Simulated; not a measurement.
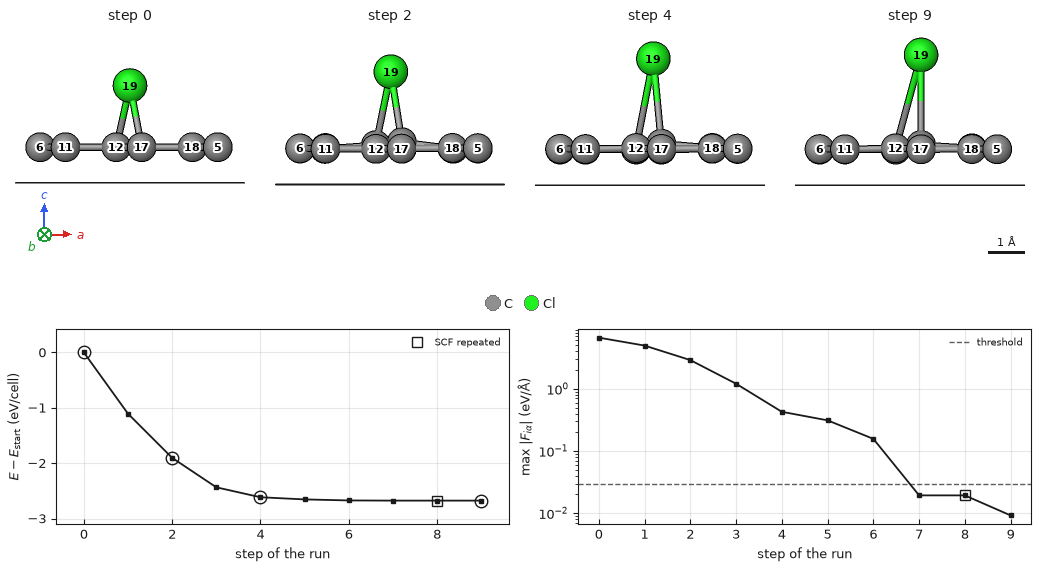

Frames of a relaxation of a slab of composition C$_{18}$Cl, marked on the history of the run. Style: ball-and-stick. Shown: the cell of the calculation, outlined in the plane, without the vacuum (origin shifted), along the b axis.

It is Cl on graphene monolayer, set down by a guess. The run was meant to prepare an end point of a later path (adatom hop) calculation, from a guessed geometry; whether the relaxed structure still is that end point isn't judged here.

The calculation used DFT PBEsol, scalar-relativistic, plane waves, PAW.

Input
```yaml
crystal:
  lattice:
    - [7.398, 0.0, 0.0]
    - [-3.699, 6.406856, 0.0]
    - [0.0, 0.0, 13.0]
  atoms:
    - { symbol: C, position: [0.0, 0.0, 0.0769231] }
    - { symbol: C, position: [0.2222222, 0.1111111, 0.0769231] }
    - { symbol: C, position: [0.0, 0.3333333, 0.0769231] }
    - { symbol: C, position: [0.2222222, 0.4444444, 0.0769231] }
    - { symbol: C, position: [0.0, 0.6666667, 0.0769231] }
    - { symbol: C, position: [0.2222222, 0.7777778, 0.0769231] }
    - { symbol: C, position: [0.3333333, 0.0, 0.0769231] }
    - { symbol: C, position: [0.5555556, 0.1111111, 0.0769231] }
    - { symbol: C, position: [0.3333333, 0.3333333, 0.0769231] }
    - { symbol: C, position: [0.5555556, 0.4444444, 0.0769231] }
    - { symbol: C, position: [0.3333333, 0.6666667, 0.0769231] }
    - { symbol: C, position: [0.5555556, 0.7777778, 0.0769231] }
    - { symbol: C, position: [0.6666667, 0.0, 0.0769231] }
    - { symbol: C, position: [0.8888889, 0.1111111, 0.0769231] }
    - { symbol: C, position: [0.6666667, 0.3333333, 0.0769231] }
    - { symbol: C, position: [0.8888889, 0.4444444, 0.0769231] }
    - { symbol: C, position: [0.6666667, 0.6666667, 0.0769231] }
    - { symbol: C, position: [0.8888889, 0.7777778, 0.0769231] }
    - { symbol: Cl, position: [0.6154999, 0.0415807, 0.21], spin: 1.0 }
magnetization:
  spin_polarized: true
basis:
  ecutwfc: 420.0
kpoints:
  mp_grid: { grid: [2, 2, 1] }
hamiltonian:
  xc: pbesol
scf:
  occupations: { method: fermi_dirac, width: 0.02 }
  lower_state_search: "off"
relax:
  f_tol: 0.03
  max_steps: 60
  adjacent_minimum: "off"
```

Command:
```bash
dft run input.yaml --threads 2 --pin off --max-ram 5120MiB --backend cpu --events-out ev --progress --plain --runs-dir out
```

Q: Describe the path.

A: The largest move relative to the structure's centre is that of Cl19, 1.03 Å at 33° to the normal (+c side). Largest moves by element: Cl 1.03 Å, C 0.07 Å. The cell stays as it was. Among the contacts that change: C8–Cl19 1.919 → 2.984 Å, C13–Cl19 1.830 → 2.529 Å, C12–Cl19 2.476 → 2.984 Å, C12–C13 1.424 → 1.431 Å. Over 8 accepted moves (9 points after the start) the energy falls by 2.677 eV per cell of the calculation. The largest force component goes from 6.7 to 0.0092 eV/Å. 1 step only repeated the SCF at the same geometry. The program noted that the starting moments weren't kept. From step 0 to 2: Cl19 moves most (0.39 Å), energy −1.904 eV per cell of the calculation. From step 2 to 4: Cl19 moves most (0.39 Å), energy −0.712 eV per cell of the calculation. From step 4 to 9: Cl19 moves most (0.42 Å), energy −60.9 meV per cell of the calculation.

```json
{"step": "0", "E − E(0), meV/atom": "0.00", "largest force component, eV/Å": "6.6653", "note": ""}
{"step": "1", "E − E(0), meV/atom": "-58.27", "largest force component, eV/Å": "4.9700", "note": ""}
{"step": "2", "E − E(0), meV/atom": "-100.23", "largest force component, eV/Å": "2.9036", "note": ""}
{"step": "3", "E − E(0), meV/atom": "-128.24", "largest force component, eV/Å": "1.2100", "note": ""}
{"step": "4", "E − E(0), meV/atom": "-137.69", "largest force component, eV/Å": "0.4277", "note": ""}
{"step": "5", "E − E(0), meV/atom": "-139.74", "largest force component, eV/Å": "0.3115", "note": ""}
{"step": "6", "E − E(0), meV/atom": "-140.72", "largest force component, eV/Å": "0.1569", "note": ""}
{"step": "7", "E − E(0), meV/atom": "-140.88", "largest force component, eV/Å": "0.0193", "note": ""}
{"step": "8", "E − E(0), meV/atom": "-140.88", "largest force component, eV/Å": "0.0193", "note": "same geometry, SCF repeated"}
{"step": "9", "E − E(0), meV/atom": "-140.89", "largest force component, eV/Å": "0.0092", "note": ""}
```

Limits of the set-up: the k-point mesh may be coarse for a cell with partly filled bands; the periodic images lie only 7.4 Å apart, so the values are limited by the cell's size.

Run time: the PBEsol relaxation behind this (19 atoms in its input) took 2 min on 2 threads of Intel Xeon Platinum 8259CL (Skylake/Cascade Lake). The host was shared with other jobs. The program was a development build.
